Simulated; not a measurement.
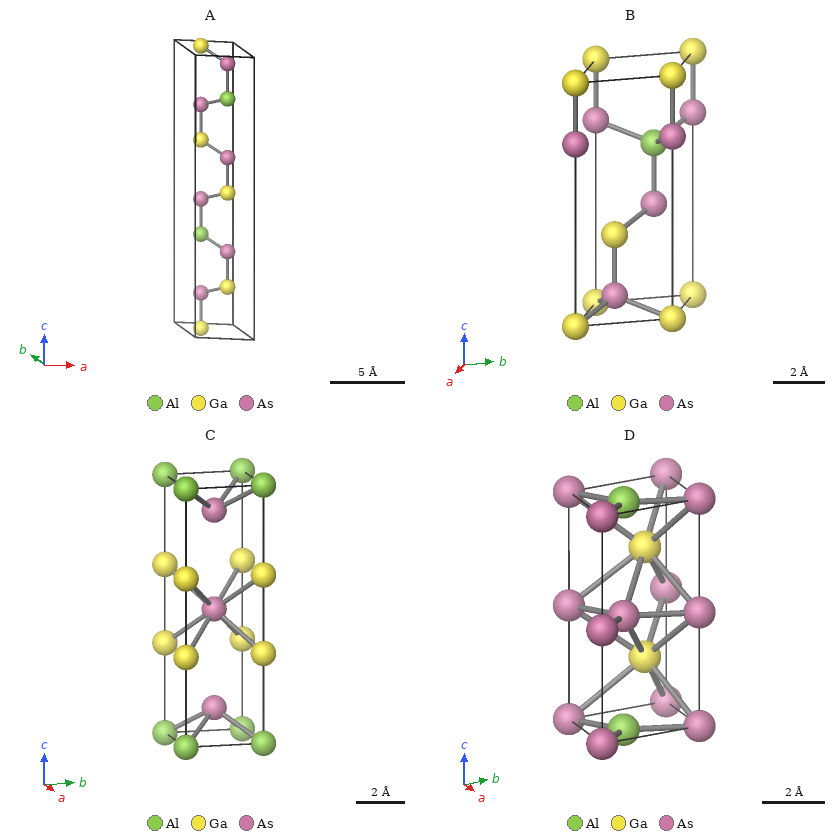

Four structures of AlGa2As3, each relaxed to rest (conventional cells in solid outline, small ones repeated, each panel with its own scale). Method: DFT PBE, scalar-relativistic, plane waves, PAW, without spin polarisation.

What are the structures shown?

A: 12 atoms a cell on a primitive hexagonal lattice, P6_3mc; B: 6 atoms a cell on a primitive hexagonal lattice, P3m1; C: 6 atoms a cell on a primitive tetragonal lattice, P4/mmm; D: 6 atoms a cell on a primitive hexagonal lattice, P-6m2.

Which of these is lowest in energy, and how far above it do the others lie?

B, then A (+9 meV/atom), C (+523 meV/atom) and D (+605 meV/atom), energies at zero smearing.

Collect the results in a table.

| panel | structure | E − E(lowest) (meV/atom) | volume (Å³/atom) | gap (eV) |
| --- | --- | --- | --- | --- |
| B | P3m1 | 0 | 23.6 | 0.53 |
| A | P6_3mc | 9 | 23.6 | 0.52 |
| C | P4/mmm | 523 | 20.9 | metal |
| D | P-6m2 | 605 | 21.6 | metal |

Some of these may be structure types tried for this composition rather than known phases, and the most stable form need not be among them. Gaps are taken on the k-mesh, the band path or extra points of each run.

Wall times: PBE cell relaxation (3 runs, 6 to 12 atoms), 2.6 to 7.5 min each on one thread; PBE elastic-constant run (6 atoms), 16 min on 4 threads. They ran on various AMD EPYC and Arm Neoverse processors. This isn't a like-for-like benchmark. The hosts were shared, and the program was a development build.
